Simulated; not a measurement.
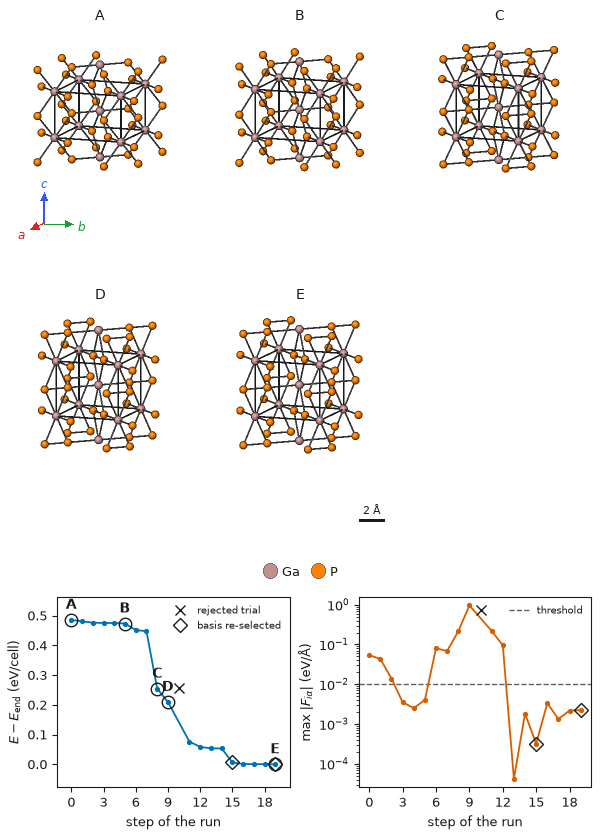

Frames of a relaxation of crystalline GaP2 (built on the rutile_136 type), marked on the history of the run. Style: ball-and-stick. Shown: the cell of the calculation, slightly off an axis.

Case: rutile type (P4_2/mnm, No. 136).

Level of theory: DFT PBE, scalar-relativistic, plane waves, PAW. (plane-wave cutoff 420 eV; k-point mesh 8 × 8 × 10; occupations gaussian; smearing width 0.1 eV; no spin polarisation; cell and atoms relaxed; force threshold 0.01 eV/Å; at most 80 steps)

What happens along the run?

The largest moves relative to the cell, 0.42 Å, are those of P atoms. Ga stays in place. The drawn cell changes as follows: a = b 5.687 → 5.534 Å (−2.7 %), c 3.772 → 4.556 Å (+20.8 %); the volume changes by +14.4 %. Among the contacts that change: P–P 3.043 → 2.121 Å, Ga–P 2.499 → 2.853 Å, Ga–P 2.423 → 2.513 Å. New near contacts form: P–P (3.04 → 2.12 Å). Bond angles that change, for instance: P–Ga–P 102.2° → 130.1°, Ga–P–Ga 102.2° → 130.1°, Ga–P–Ga 128.9° → 115.0°. The space group stays P4_2/mnm (No. 136). After 16 accepted moves (19 points after the start) the energy has fallen by 0.486 eV per cell of the calculation. Largest force component: 0.054 eV/Å at the start, 0.0022 eV/Å at the end. Pressure: 0.14 GPa at the start and 0.00 GPa at the end. The line search rejected the trial step at point 10 of the run, counted from 0. At 2 points the geometry stayed and the basis and grid were re-selected for the new cell (energy shift of 47.3 meV per cell of the calculation at most each time). Cost: 7.9 min on 1 thread of Arm Neoverse V1, with other jobs on the host, peak memory 0.56 GiB. Energy changes below include the shifts from bases selected anew. From step 0 to 5: P atoms move most (0.09 Å), volume +0.2 %, energy −12.4 meV per cell of the calculation. From step 5 to 8: P atoms move most (0.22 Å), volume +0.5 %, energy −0.219 eV per cell of the calculation. From step 8 to 9: P atoms move most (0.10 Å), volume +2.9 %, energy −44.8 meV per cell of the calculation. From step 9 to 19: volume +10.4 %, energy −0.209 eV per cell of the calculation.

```
step  E − E(0), meV/atom  largest force component, eV/Å  pressure, GPa  volume, Å³/atom                      note
   0                0.00                         0.0542           0.14           20.328                          
   1               -0.82                         0.0431           0.03           20.365                          
   2               -1.61                         0.0139           0.02           20.383                          
   3               -1.72                         0.0035          -0.01           20.401                          
   4               -1.78                         0.0025           0.01           20.391                          
   5               -2.06                         0.0040          -0.04           20.365                          
   6               -5.68                         0.0802           0.00           20.217                          
   7               -6.36                         0.0687           0.05           20.245                          
   8              -38.59                         0.2136           1.77           20.467                          
   9              -46.06                         0.9603           4.47           21.067                          
  10              -37.95                         0.7399          -4.43           23.887                  rejected
  11              -68.25                         0.2200           0.29           21.926                          
  12              -71.19                         0.0956          -0.68           22.783                          
  13              -72.02                         0.0000          -0.05           22.650                          
  14              -72.04                         0.0018          -0.01           22.636                          
  15              -79.92                         0.0003           0.46           22.636  same geometry, new basis
  16              -80.77                         0.0033           0.15           22.923                          
  17              -80.87                         0.0013           0.04           23.137                          
  18              -80.87                         0.0022          -0.01           23.258                          
  19              -80.98                         0.0022           0.00           23.258  same geometry, new basis
```
